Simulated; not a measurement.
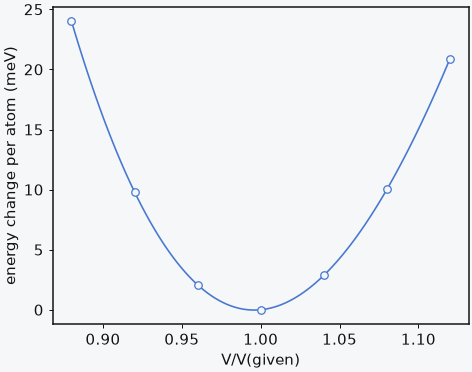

The figure shows the energy change per atom against V/V(given).

How it was computed, with an electronic-structure code: plane-wave DFT, scalar-relativistic PAW made under PBE with cores redone for the functional, no dispersion; the given relaxed cell is scaled uniformly, energy at zero smearing counts from the unscaled cell, pressure at the given Fermi-Dirac smearing is positive in compression. Level: r2SCAN, no spin polarisation.

For which of these solids was it computed?
A. Au, Pm-3m (No. 221), 20.1 Å³/atom
B. Ba, P6_3/mmc (No. 194), 66.4 Å³/atom
C. Be, Fd-3m (No. 227), 15.0 Å³/atom
D. Zn, P6/mmm (No. 191), 14.6 Å³/atom

B, Ba: energy change per atom from 0.00 meV to 24.03 meV, V0 66.08 Å³/atom, B0 7.51 GPa. The others give: Zn, energy change per atom from 0.00 meV to 68.19 meV, V0 14.62 Å³/atom, B0 82.4 GPa; Au, energy change per atom from 0 meV to 148 meV, V0 20.13 Å³/atom, B0 123 GPa; Be, energy change per atom from 0.00 meV to 34.23 meV, V0 14.99 Å³/atom, B0 42.6 GPa.

Time and hardware: 28 timed runs behind this (r2SCAN equation of state) needed 3.2 to 29 s of wall time each (median 10 s), on one thread of Intel Xeon Platinum 8259CL (Skylake/Cascade Lake). The hosts were shared with other jobs. The program was a development build.
